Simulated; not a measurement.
# How the conductance of RuAl/MgO/V changes with thickness, part 5 of 7

Aim: the conductance of RuAl/MgO/V junctions as the barrier thickens. The lower electrode is RuAl B2(001), the upper one V bcc(001); the barrier is MgO rock salt(001) (non-polar). In the first transport cell, after relaxation, the nearest pair of electrode and barrier is Al–O at 2.02 Å, along the normal, at the lower face and V–O at 2.12 Å, along the normal, at the upper one. All share a net of side 3.003 Å, which strains the lower electrode by +0.1 %, the upper one by +0.8 % and the barrier by -0.1 %, against typed lattice constants near PBE's. The first steps treat the bulk electrodes alone.

PBE DFT, plane waves, PAW files (the session's first sound run).

So far, transmission at the Fermi level (a spin, zone mean): step 5 (T(E) of the junction) 4.3e-6; step 6 (30 atoms, atomic planes in the barrier 2, gap between the …) 0.00238; step 7 (32 atoms, atomic planes in the barrier 3, gap between the …) 1.2e-4. Also channels of the lower lead: step 5 1.35.

The structure was built from a prototype and need not be the compound's stable phase.

## 8. Conductance, 34 atoms

Level of this step: PBE DFT, plane waves, PAW files; ballistic transmission by layer matching between semi-infinite leads.

System of this step: RuAl/MgO/V. The cell holds 34 atoms: 8 Al, 7 Ru, 4 O, 4 Mg and 11 V. Cell: a = 3.003 Å, b = 3.003 Å, c = 60.056 Å, α = 90.0°, β = 90.0°, γ = 90.0°. Regions: left electrode, 15 atoms (8 Al and 7 Ru); barrier, 8 atoms (4 O and 4 Mg); right electrode, 11 atoms (11 V). Vacuum lies along c.

Barrier layers are added or taken out in the middle, and the relaxed faces stay.

File input.yaml:

```yaml
crystal:
  lattice:
    - [3.003, 0.0, 0.0]
    - [0.0, 3.003, 0.0]
    - [0.0, 0.0, 60.0563883453]
  atoms:
    - { symbol: Al, position: [0.5, 0.5, 0.1165571256] }
    - { symbol: Ru, position: [0.0, 0.0, 0.1415595777] }
    - { symbol: Al, position: [0.5, 0.5, 0.1665620299] }
    - { symbol: Ru, position: [0.0, 0.0, 0.191564482] }
    - { symbol: Al, position: [0.5, 0.5, 0.2165669341] }
    - { symbol: Ru, position: [0.0, 0.0, 0.2415693863] }
    - { symbol: Al, position: [0.5, 0.5, 0.2665718384] }
    - { symbol: Ru, position: [0.0, 0.0, 0.2915742906] }
    - { symbol: Al, position: [0.5, 0.5, 0.3165767427] }
    - { symbol: Ru, position: [0.0, 0.0, 0.3415791948] }
    - { symbol: Al, position: [0.5, 0.5, 0.366581647] }
    - { symbol: Ru, position: [0.0, 0.0, 0.3915840991] }
    - { symbol: Al, position: [0.5, 0.5, 0.4165865512] }
    - { symbol: Ru, position: [0.0, 0.0, 0.4415890034] }
    - { symbol: Al, position: [0.5, 0.5, 0.4624590495] }
    - { symbol: O, position: [0.5, 0.5, 0.4961334308] }
    - { symbol: Mg, position: [0.0, 0.0, 0.4954636223] }
    - { symbol: O, position: [0.0, 0.0, 0.5311519341] }
    - { symbol: Mg, position: [0.5, 0.5, 0.5316432252] }
    - { symbol: O, position: [0.5, 0.5, 0.5668135046] }
    - { symbol: Mg, position: [0.0, 0.0, 0.5669280884] }
    - { symbol: O, position: [0.0, 0.0, 0.6018440493] }
    - { symbol: Mg, position: [0.5, 0.5, 0.6031480804] }
    - { symbol: V, position: [0.0, 0.0, 0.6372113752] }
    - { symbol: V, position: [0.5, 0.5, 0.6590919367] }
    - { symbol: V, position: [0.0, 0.0, 0.6840198186] }
    - { symbol: V, position: [0.5, 0.5, 0.7089477006] }
    - { symbol: V, position: [0.0, 0.0, 0.7338755826] }
    - { symbol: V, position: [0.5, 0.5, 0.7588034645] }
    - { symbol: V, position: [0.0, 0.0, 0.7837313465] }
    - { symbol: V, position: [0.5, 0.5, 0.8086592285] }
    - { symbol: V, position: [0.0, 0.0, 0.8335871105] }
    - { symbol: V, position: [0.5, 0.5, 0.8585149924] }
    - { symbol: V, position: [0.0, 0.0, 0.8834428744] }
kpoints:
  mp_grid: { grid: [10, 10, 1] }
scf:
  occupations: { method: fermi_dirac, width: 0.1 }
  max_iter: 150
hamiltonian:
  xc: pbe
output:
  transmission:
    kmesh: [28, 28]
    e_range: [-0.26, 0.27]
    de: 0.0375
    leads: [[6, 8], [28, 29]]
```

Started as:

```
> dft run input.yaml --threads 4 --pin off --max-ram 12288MiB --backend cpu --events-out ev --progress --plain --runs-dir out
```

Numbers of over 12 decimals in the logs are rounded to 6 here.

The program printed:

```text
[...]
Crystal: 34 atoms, lattice volume = 541.589 Å³
Basis set: ecut = 420 eV, 10353 PW (Γ)
Bands: 206, of which v1, the nominal top of the filled ones, is band 172 counted from 1 (171 counted from 0)
Symmetry: 8 space group operations
[...]
k-points: 21 of 100
[...]
channels       : 1.437500e0 a spin
[...]
slowest decay  : 0.0482 /Å at (0.1786, 0.1071)
[...]
filled         : 10.0 meV over the level at which it is neutral
    channels       : 2.544643e0 a spin
[...]
slowest decay  : 0.0205 /Å at (0.3571, 0.2857)
  junction   : crystal 0 to crystal 1, 19.07 to 45.52 Å
    transmission   : 5.074685e-6 a spin
[...]
resistance     : 2.2265e2 Ω µm² beyond half of each lead's own
[key lines of the parts left out:]
SCF converged after 11 iterations
Free energy (F): -87470.405213 eV
Fermi energy:    11.375909 eV
```

Elapsed: 4.9 min, on 4 threads of Intel Xeon Platinum 8488C (Sapphire Rapids), shared host; peak memory 3.4 GiB; 14 min of CPU time.

G = 4.5e9 S/m² (1/G = 223 Ω µm²), 0.043 times the step before of this kind. The largest error estimate is 8.6 %, from the mesh across the current. In the worse lead the potential repeats within 10 meV, which the program lets pass.

## 9. Conductance, atomic planes in the barrier 5, gap between the electrodes 12.63 Å

System of this step: RuAl/MgO/V. The cell holds 36 atoms: 8 Al, 7 Ru, 5 O, 5 Mg and 11 V. Its edges and angles: a = 3.003 Å, b = 3.003 Å, c = 62.187 Å, α = 90.0°, β = 90.0°, γ = 90.0°. Regions: left electrode, 15 atoms (8 Al and 7 Ru); barrier, 10 atoms (5 O and 5 Mg); right electrode, 11 atoms (11 V). Vacuum lies along c.

Barrier layers are added or taken out in the middle, and the relaxed faces stay.

File input.yaml:

```yaml
crystal:
  lattice:
    - [3.003, 0.0, 0.0]
    - [0.0, 3.003, 0.0]
    - [0.0, 0.0, 62.1867816323]
  atoms:
    - { symbol: Al, position: [0.5, 0.5, 0.1125641144] }
    - { symbol: Ru, position: [0.0, 0.0, 0.1367100331] }
    - { symbol: Al, position: [0.5, 0.5, 0.1608559518] }
    - { symbol: Ru, position: [0.0, 0.0, 0.1850018705] }
    - { symbol: Al, position: [0.5, 0.5, 0.2091477893] }
    - { symbol: Ru, position: [0.0, 0.0, 0.233293708] }
    - { symbol: Al, position: [0.5, 0.5, 0.2574396267] }
    - { symbol: Ru, position: [0.0, 0.0, 0.2815855454] }
    - { symbol: Al, position: [0.5, 0.5, 0.3057314642] }
    - { symbol: Ru, position: [0.0, 0.0, 0.3298773829] }
    - { symbol: Al, position: [0.5, 0.5, 0.3540233016] }
    - { symbol: Ru, position: [0.0, 0.0, 0.3781692203] }
    - { symbol: Al, position: [0.5, 0.5, 0.4023151391] }
    - { symbol: Ru, position: [0.0, 0.0, 0.4264610578] }
    - { symbol: Al, position: [0.5, 0.5, 0.4466161383] }
    - { symbol: O, position: [0.5, 0.5, 0.4791369035] }
    - { symbol: Mg, position: [0.0, 0.0, 0.4784900413] }
    - { symbol: O, position: [0.0, 0.0, 0.5129557438] }
    - { symbol: Mg, position: [0.5, 0.5, 0.5134302042] }
    - { symbol: O, position: [0.5, 0.5, 0.54721372] }
    - { symbol: Mg, position: [0.0, 0.0, 0.5476881804] }
    - { symbol: O, position: [0.0, 0.0, 0.5816535973] }
    - { symbol: Mg, position: [0.5, 0.5, 0.5817642556] }
    - { symbol: O, position: [0.5, 0.5, 0.6154840664] }
    - { symbol: Mg, position: [0.0, 0.0, 0.616743424] }
    - { symbol: V, position: [0.5, 0.5, 0.6496397793] }
    - { symbol: V, position: [0.0, 0.0, 0.670770757] }
    - { symbol: V, position: [0.5, 0.5, 0.6948446602] }
    - { symbol: V, position: [0.0, 0.0, 0.7189185634] }
    - { symbol: V, position: [0.5, 0.5, 0.7429924665] }
    - { symbol: V, position: [0.0, 0.0, 0.7670663697] }
    - { symbol: V, position: [0.5, 0.5, 0.7911402729] }
    - { symbol: V, position: [0.0, 0.0, 0.8152141761] }
    - { symbol: V, position: [0.5, 0.5, 0.8392880793] }
    - { symbol: V, position: [0.0, 0.0, 0.8633619824] }
    - { symbol: V, position: [0.5, 0.5, 0.8874358856] }
kpoints:
  mp_grid: { grid: [10, 10, 1] }
scf:
  occupations: { method: fermi_dirac, width: 0.1 }
  max_iter: 150
hamiltonian:
  xc: pbe
output:
  transmission:
    kmesh: [28, 28]
    e_range: [-0.26, 0.27]
    de: 0.0375
    leads: [[6, 8], [30, 31]]
```

The program printed:

```text
[...]
Crystal: 36 atoms, lattice volume = 560.801 Å³
Basis set: ecut = 420 eV, 10735 PW (Γ)
Bands: 216, of which v1, the nominal top of the filled ones, is band 180 counted from 1 (179 counted from 0)
Symmetry: 8 space group operations
[...]
k-points: 21 of 100
[...]
channels       : 1.437500e0 a spin
[...]
slowest decay  : 0.0482 /Å at (0.1786, 0.1071)
[...]
filled         : 10.0 meV over the level at which it is neutral
    channels       : 2.544643e0 a spin
[...]
slowest decay  : 0.0206 /Å at (0.3571, 0.2857)
  junction   : crystal 0 to crystal 1, 18.96 to 47.65 Å
    transmission   : 2.648974e-7 a spin
[...]
resistance     : 4.2749e3 Ω µm² beyond half of each lead's own
[key lines of the parts left out:]
SCF converged after 12 iterations
Free energy (F): -89964.542309 eV
Fermi energy:    11.389217 eV
```

The job ended after 5 min (4 threads; peak memory 3.7 GiB).

One spin. The transmission, zone mean by energy, zero at the Fermi level:

```
energy (eV)  transmission, zone mean
     -0.260                   3.4e-7
     -0.223                   4.3e-7
     -0.185                   3.8e-7
     -0.147                   3.4e-7
     -0.110                   3.2e-7
     -0.072                   3.0e-7
     -0.035                   2.8e-7
      0.003                   2.6e-7
      0.040                   2.6e-7
      0.077                   2.9e-7
      0.115                   2.5e-7
      0.152                   2.5e-7
      0.190                   2.6e-7
      0.228                   6.8e-7
      0.265                   4.8e-7
```

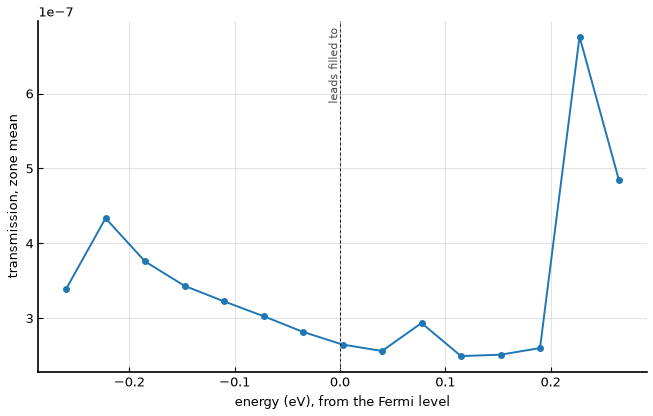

Transmission, zone mean against energy.

G = 2.3e8 S/m² (1/G = 4275 Ω µm²), 0.052 times the step before of this kind. Apart from band edges and resonances, the largest error estimate is 12 %, from the mesh across the current. For edges and narrow resonances that could lie between the energies solved the program puts 116 %, while dropping every other energy moves G by 0.3 %. In the worse lead the potential repeats within 10 meV, which the program lets pass.

## 10. Conductance on a fine mesh, atomic planes in the barrier 6, gap between the electrodes 14.76 Å

System of this step: RuAl/MgO/V. The cell holds 38 atoms: 8 Al, 7 Ru, 6 O, 6 Mg and 11 V. Its edges and angles: a = 3.003 Å, b = 3.003 Å, c = 64.317 Å, α = 90.0°, β = 90.0°, γ = 90.0°. Regions: left electrode, 15 atoms (8 Al and 7 Ru); barrier, 12 atoms (6 O and 6 Mg); right electrode, 11 atoms (11 V). Vacuum lies along c.

Barrier layers are added or taken out in the middle, and the relaxed faces stay.

File input.yaml:

```yaml
crystal:
  lattice:
    - [3.003, 0.0, 0.0]
    - [0.0, 3.003, 0.0]
    - [0.0, 0.0, 64.3171749193]
  atoms:
    - { symbol: Al, position: [0.5, 0.5, 0.1088356261] }
    - { symbol: Ru, position: [0.0, 0.0, 0.1321817537] }
    - { symbol: Al, position: [0.5, 0.5, 0.1555278814] }
    - { symbol: Ru, position: [0.0, 0.0, 0.178874009] }
    - { symbol: Al, position: [0.5, 0.5, 0.2022201366] }
    - { symbol: Ru, position: [0.0, 0.0, 0.2255662643] }
    - { symbol: Al, position: [0.5, 0.5, 0.2489123919] }
    - { symbol: Ru, position: [0.0, 0.0, 0.2722585195] }
    - { symbol: Al, position: [0.5, 0.5, 0.2956046472] }
    - { symbol: Ru, position: [0.0, 0.0, 0.3189507748] }
    - { symbol: Al, position: [0.5, 0.5, 0.3422969025] }
    - { symbol: Ru, position: [0.0, 0.0, 0.3656430301] }
    - { symbol: Al, position: [0.5, 0.5, 0.3889891577] }
    - { symbol: Ru, position: [0.0, 0.0, 0.4123352854] }
    - { symbol: Al, position: [0.5, 0.5, 0.4318227643] }
    - { symbol: O, position: [0.5, 0.5, 0.4632663364] }
    - { symbol: Mg, position: [0.0, 0.0, 0.4626409003] }
    - { symbol: O, position: [0.0, 0.0, 0.4959649871] }
    - { symbol: Mg, position: [0.5, 0.5, 0.4964237318] }
    - { symbol: O, position: [0.5, 0.5, 0.5290882281] }
    - { symbol: Mg, position: [0.0, 0.0, 0.5295469728] }
    - { symbol: O, position: [0.0, 0.0, 0.5622114691] }
    - { symbol: Mg, position: [0.5, 0.5, 0.5626702139] }
    - { symbol: O, position: [0.5, 0.5, 0.595510586] }
    - { symbol: Mg, position: [0.0, 0.0, 0.595617579] }
    - { symbol: O, position: [0.0, 0.0, 0.6282204803] }
    - { symbol: Mg, position: [0.5, 0.5, 0.629438124] }
    - { symbol: V, position: [0.0, 0.0, 0.6612448453] }
    - { symbol: V, position: [0.5, 0.5, 0.6816758966] }
    - { symbol: V, position: [0.0, 0.0, 0.704952394] }
    - { symbol: V, position: [0.5, 0.5, 0.7282288915] }
    - { symbol: V, position: [0.0, 0.0, 0.751505389] }
    - { symbol: V, position: [0.5, 0.5, 0.7747818865] }
    - { symbol: V, position: [0.0, 0.0, 0.798058384] }
    - { symbol: V, position: [0.5, 0.5, 0.8213348815] }
    - { symbol: V, position: [0.0, 0.0, 0.844611379] }
    - { symbol: V, position: [0.5, 0.5, 0.8678878764] }
    - { symbol: V, position: [0.0, 0.0, 0.8911643739] }
kpoints:
  mp_grid: { grid: [10, 10, 1] }
scf:
  occupations: { method: fermi_dirac, width: 0.1 }
  max_iter: 150
hamiltonian:
  xc: pbe
output:
  transmission:
    kmesh: [28, 28]
    e_range: [-0.26, 0.27]
    de: 0.0375
    leads: [[6, 8], [32, 33]]
```

The program printed:

```text
[...]
Crystal: 38 atoms, lattice volume = 580.013 Å³
Basis set: ecut = 420 eV, 11111 PW (Γ)
Bands: 226, of which v1, the nominal top of the filled ones, is band 188 counted from 1 (187 counted from 0)
Symmetry: 8 space group operations
[...]
k-points: 21 of 100
[...]
channels       : 1.437500e0 a spin
[...]
slowest decay  : 0.0482 /Å at (0.1786, 0.1071)
[...]
filled         : 10.0 meV over the level at which it is neutral
    channels       : 2.544643e0 a spin
[...]
slowest decay  : 0.0206 /Å at (0.3571, 0.2857)
  junction   : crystal 0 to crystal 1, 18.96 to 49.78 Å
    transmission   : 1.536993e-8 a spin
[...]
resistance     : 6.9460e4 Ω µm² beyond half of each lead's own
[key lines of the parts left out:]
SCF converged after 12 iterations
Free energy (F): -92458.679480 eV
Fermi energy:    11.401588 eV
```

The job ended after 5.1 min (4 threads; peak memory 3.9 GiB; 15 min of CPU time).

One spin. Transmission, zone mean against energy, zero at the Fermi level:

```
energy (eV)  transmission, zone mean
     -0.260                   1.9e-8
     -0.223                   2.1e-8
     -0.185                   2.0e-8
     -0.147                   1.9e-8
     -0.110                   1.8e-8
     -0.072                   1.8e-8
     -0.035                   1.6e-8
      0.003                   1.5e-8
      0.040                   1.7e-8
      0.077                   2.8e-8
      0.115                   1.7e-8
      0.152                   1.7e-8
      0.190                   1.6e-8
      0.228                   3.4e-8
      0.265                   2.1e-8
```

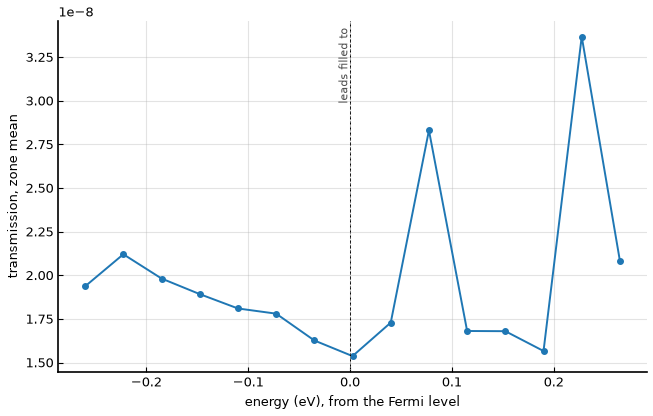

Transmission, zone mean, plotted against energy.

G = 1.4e7 S/m² (1/G = 69459 Ω µm²), 0.062 times the step before of this kind. Apart from band edges and resonances, the largest error estimate is 14 %, from the mesh across the current. For edges and narrow resonances that could lie between the energies solved the program puts 25418 %, while dropping every other energy moves G by 1.6 %. In the worse lead the potential repeats within 10 meV, which the program lets pass, though it still puts 6.5 % of error on the junction's conductance through them.

## 11. Conductance on a fine mesh, atomic planes in the barrier 7, gap between the electrodes 16.89 Å

System of this step: RuAl/MgO/V. The cell holds 40 atoms: 8 Al, 7 Ru, 7 O, 7 Mg and 11 V. Cell: a = 3.003 Å, b = 3.003 Å, c = 66.448 Å, α = 90.0°, β = 90.0°, γ = 90.0°. Regions: left electrode, 15 atoms (8 Al and 7 Ru); barrier, 14 atoms (7 O and 7 Mg); right electrode, 11 atoms (11 V). Vacuum lies along c.

Barrier layers are added or taken out in the middle, and the relaxed faces stay.

File input.yaml:

```yaml
crystal:
  lattice:
    - [3.003, 0.0, 0.0]
    - [0.0, 3.003, 0.0]
    - [0.0, 0.0, 66.4475682063]
  atoms:
    - { symbol: Al, position: [0.5, 0.5, 0.1053462179] }
    - { symbol: Ru, position: [0.0, 0.0, 0.1279438391] }
    - { symbol: Al, position: [0.5, 0.5, 0.1505414603] }
    - { symbol: Ru, position: [0.0, 0.0, 0.1731390815] }
    - { symbol: Al, position: [0.5, 0.5, 0.1957367027] }
    - { symbol: Ru, position: [0.0, 0.0, 0.2183343238] }
    - { symbol: Al, position: [0.5, 0.5, 0.240931945] }
    - { symbol: Ru, position: [0.0, 0.0, 0.2635295662] }
    - { symbol: Al, position: [0.5, 0.5, 0.2861271874] }
    - { symbol: Ru, position: [0.0, 0.0, 0.3087248086] }
    - { symbol: Al, position: [0.5, 0.5, 0.3313224298] }
    - { symbol: Ru, position: [0.0, 0.0, 0.353920051] }
    - { symbol: Al, position: [0.5, 0.5, 0.3765176721] }
    - { symbol: Ru, position: [0.0, 0.0, 0.3991152933] }
    - { symbol: Al, position: [0.5, 0.5, 0.417977979] }
    - { symbol: O, position: [0.5, 0.5, 0.4484134302] }
    - { symbol: Mg, position: [0.0, 0.0, 0.4478080464] }
    - { symbol: O, position: [0.0, 0.0, 0.4800637207] }
    - { symbol: Mg, position: [0.5, 0.5, 0.4805077575] }
    - { symbol: O, position: [0.5, 0.5, 0.5121249887] }
    - { symbol: Mg, position: [0.0, 0.0, 0.5125690255] }
    - { symbol: O, position: [0.0, 0.0, 0.5441862566] }
    - { symbol: Mg, position: [0.5, 0.5, 0.5446302934] }
    - { symbol: O, position: [0.5, 0.5, 0.5762475245] }
    - { symbol: Mg, position: [0.0, 0.0, 0.5766915613] }
    - { symbol: O, position: [0.0, 0.0, 0.6084790295] }
    - { symbol: Mg, position: [0.5, 0.5, 0.6085825921] }
    - { symbol: O, position: [0.5, 0.5, 0.6401402031] }
    - { symbol: Mg, position: [0.0, 0.0, 0.6413188076] }
    - { symbol: V, position: [0.5, 0.5, 0.6721057651] }
    - { symbol: V, position: [0.0, 0.0, 0.6918817709] }
    - { symbol: V, position: [0.5, 0.5, 0.7144119944] }
    - { symbol: V, position: [0.0, 0.0, 0.7369422178] }
    - { symbol: V, position: [0.5, 0.5, 0.7594724413] }
    - { symbol: V, position: [0.0, 0.0, 0.7820026648] }
    - { symbol: V, position: [0.5, 0.5, 0.8045328882] }
    - { symbol: V, position: [0.0, 0.0, 0.8270631117] }
    - { symbol: V, position: [0.5, 0.5, 0.8495933352] }
    - { symbol: V, position: [0.0, 0.0, 0.8721235586] }
    - { symbol: V, position: [0.5, 0.5, 0.8946537821] }
kpoints:
  mp_grid: { grid: [10, 10, 1] }
scf:
  occupations: { method: fermi_dirac, width: 0.1 }
  max_iter: 150
hamiltonian:
  xc: pbe
output:
  transmission:
    kmesh: [28, 28]
    e_range: [-0.26, 0.27]
    de: 0.0375
    leads: [[6, 8], [34, 35]]
```

The program printed:

```text
[...]
Crystal: 40 atoms, lattice volume = 599.225 Å³
Basis set: ecut = 420 eV, 11487 PW (Γ)
Bands: 236, of which v1, the nominal top of the filled ones, is band 196 counted from 1 (195 counted from 0)
Symmetry: 8 space group operations
[...]
k-points: 21 of 100
[...]
channels       : 1.437500e0 a spin
[...]
slowest decay  : 0.0482 /Å at (0.1786, 0.1071)
[...]
filled         : 10.0 meV over the level at which it is neutral
    channels       : 2.544643e0 a spin
[...]
slowest decay  : 0.0204 /Å at (0.3571, 0.2857)
  junction   : crystal 0 to crystal 1, 18.96 to 51.91 Å
    transmission   : 9.569580e-10 a spin
[...]
resistance     : 9.6180e5 Ω µm² beyond half of each lead's own
[key lines of the parts left out:]
SCF converged after 12 iterations
Free energy (F): -94952.815673 eV
Fermi energy:    11.413414 eV
```

It took 5.5 min on 4 threads; peak memory 4.2 GiB; 16 min of CPU time.

One spin. The transmission, zone mean by energy, zero at the Fermi level:

```
energy (eV)  transmission, zone mean
     -0.260                   1.1e-9
     -0.223                   1.2e-9
     -0.185                   1.1e-9
     -0.147                   1.1e-9
     -0.110                   1.1e-9
     -0.072                   1.1e-9
     -0.035                  9.9e-10
      0.003                  9.6e-10
      0.040                   1.5e-9
      0.077                   4.4e-9
      0.115                   1.5e-9
      0.152                   1.5e-9
      0.190                  9.1e-10
      0.228                   2.5e-9
      0.265                   1.0e-9
```

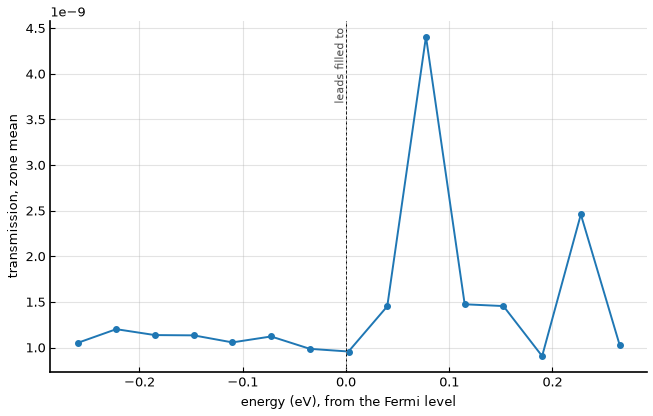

Transmission, zone mean, plotted against energy.

G = 1.0e6 S/m² (1/G = 9.6e5 Ω µm²), 0.072 times the step before of this kind. Apart from band edges and resonances, the largest error estimate is 34 %, from the mesh across the current. For edges and narrow resonances that could lie between the energies solved the program puts 177 %, while dropping every other energy moves G by 5.6 %. In the worse lead the potential repeats within 10 meV, which the program lets pass, though it still puts 14 % of error on the junction's conductance through them.

(Continued in part 6 of 7.)

[Logs are printed without paths, hosts, clocks, repeated set-up lines and the standing remarks that a program may print on its own settings, such as how far it seeks lower states.]

[Hosts, paths, dates, database ids (printed as entryN), source tags and the programs' standing remarks are cut or masked in the printed files.]
